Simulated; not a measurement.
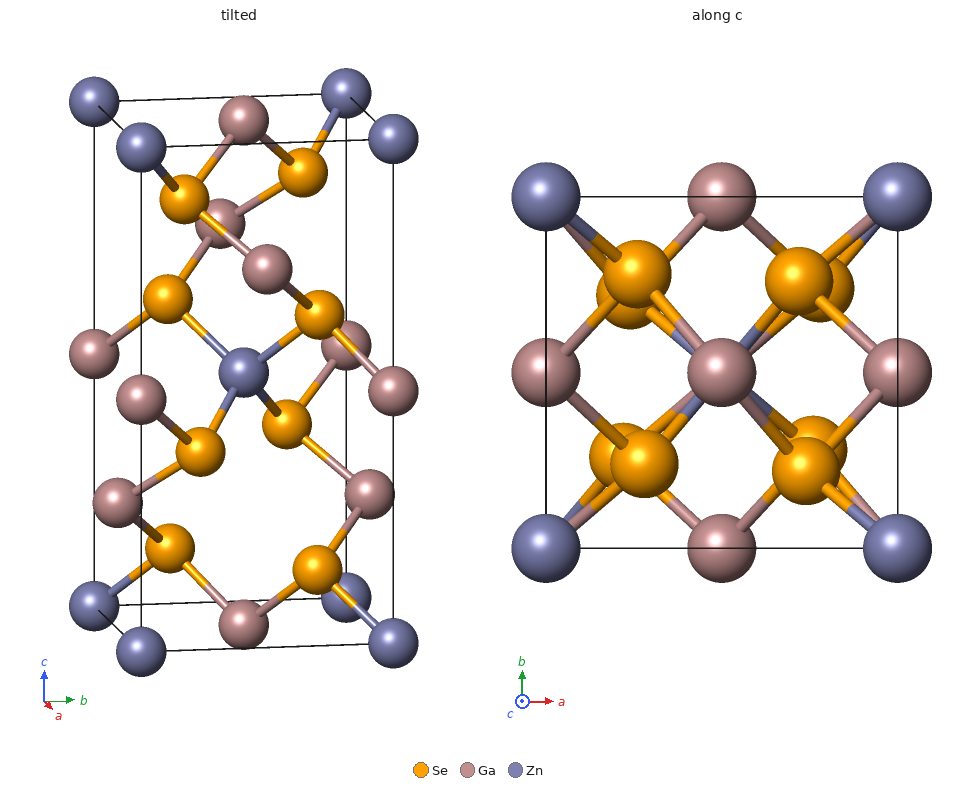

Structure drawing (ball-and-stick), viewed slightly off an axis and along the c axis. One conventional unit cell is outlined, and atoms on its boundary appear in each equivalent place. Cell: a = 5.47 Å, b = 5.47 Å, c = 10.93 Å, α = 90.00°, β = 90.00°, γ = 90.00°.

The structure is a generated cell, made by putting these elements into a known structure type (the compound may or may not exist in this form); no relaxation was done. A calculation with the program used it as input.

> Explain the picture.

Composition: ZnGa2Se4. It belongs to space group I-4 (No. 82) and has a body-centred tetragonal lattice. Cell content 2 Zn, 4 Ga, 8 Se; Z = 2. The coordination shell of Se holds two Ga and one Zn in a trigonal pyramidal arrangement (about 2.5 Å to Ga, 2.3 Å to Zn). Ga bonds to four Se in a distorted tetrahedral arrangement at about 2.5 Å. The Zn atoms are each bonded to four Se in a tetrahedral arrangement at about 2.3 Å. The bonds build a three-dimensional framework.

The numbers come from DFT, PAW plane waves, PBE, using a cutoff energy of 420 eV, k-points about 0.26 Å⁻¹ apart, Gaussian smearing of 0.11 eV, no spin polarisation.

> What is the band gap, if any?

A semiconductor at this level, with a gap of 1.38 eV on the k-mesh.

> What charge does Bader's analysis assign to each element?

Zn +0.70 e; Ga +0.96 e; Se -0.65 e.

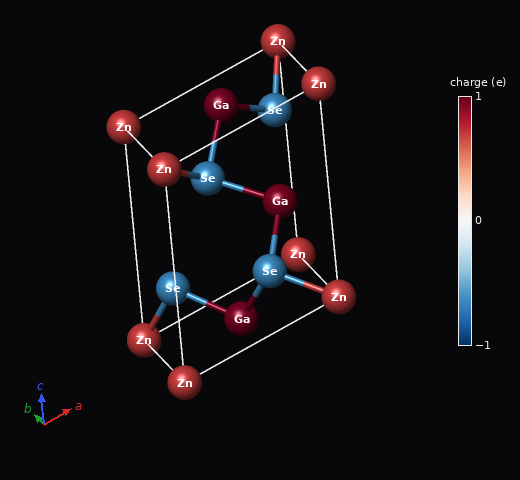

The atoms coloured by those charges. The run's cell of 7 atoms is drawn, so axes and origin can differ from the first picture.

> Is this an equilibrium geometry for the method given?

No. The largest force is 1.26 eV/Å, on Se. The pressure is 3.7 GPa, so the cell would expand.

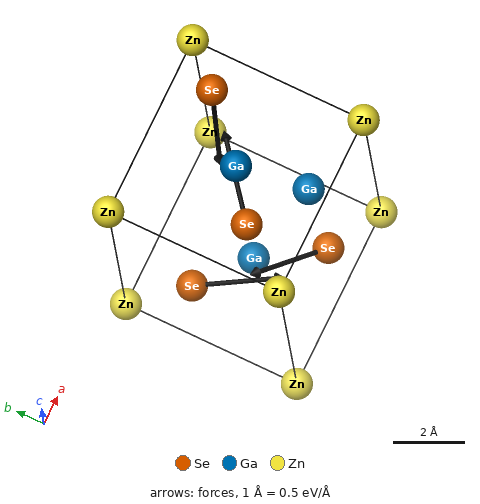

The forces as arrows. The run's cell of 7 atoms is drawn, so axes and origin can differ from the first picture.

Run time: the run behind this (7 atoms in its input) needed 2.5 min of wall time on one thread (processor not recorded). The program was a development build.
